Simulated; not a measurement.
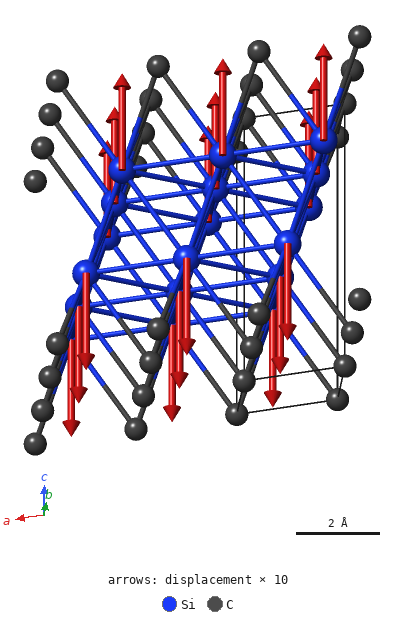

A relaxation of a crystal of Si2C (a generated structure, set up in P-3m1) (coarse preliminary run). The starting structure is drawn; red arrows show the displacements (the part carried along by the change of the cell is left out), magnified 10 times.

The picture is a ball-and-stick view of the cell of the calculation, repeated 3 × 3 × 1 with one cell outlined, seen from a free direction.

Theory: DFT PBE, scalar-relativistic, plane waves, PAW. Set-up: plane-wave cutoff 420 eV; k-point mesh 6 × 6 × 4; occupations gaussian; smearing width 0.1 eV; no spin polarisation; cell and atoms relaxed; force threshold 0.04 eV/Å; at most 70 steps.

**What did the optimiser do to the structure, and how much energy did it gain?**

After 13 accepted moves (15 points after the start) the energy has fallen by 1426 meV per atom. Largest force component: 1.8 eV/Å at the start, 0.037 eV/Å at the end. The pressure goes from −11.92 to 0.06 GPa. The line search rejected the trial step at point 6 of the run, counted from 0. The SCF was repeated once at an unchanged geometry on a basis and grid sized afresh for the cell, which shifted the energy by 1.9 meV per atom at most. The largest moves relative to the cell, 0.25 Å, are those of Si atoms. C stays in place. The drawn cell changes as follows: a = b 2.731 → 2.967 Å (+8.6 %), c 6.689 → 4.245 Å (−36.5 %); the volume changes by −25.1 %. Among the contacts that change: Si–Si 4.730 → 2.897 Å, C–Si 2.731 → 2.073 Å, Si–Si 2.731 → 2.967 Å, Si–Si 2.731 → 2.564 Å. Bond angles that change, for instance: Si–Si–Si 60.0° → 70.7°. The space group stays P-3m1 (No. 164). The run took 16 s on 1 thread of Arm Neoverse V1 (shared host), peak memory 0.28 GiB.

Limits of the set-up: the k-point mesh may be coarse for a cell with partly filled bands.
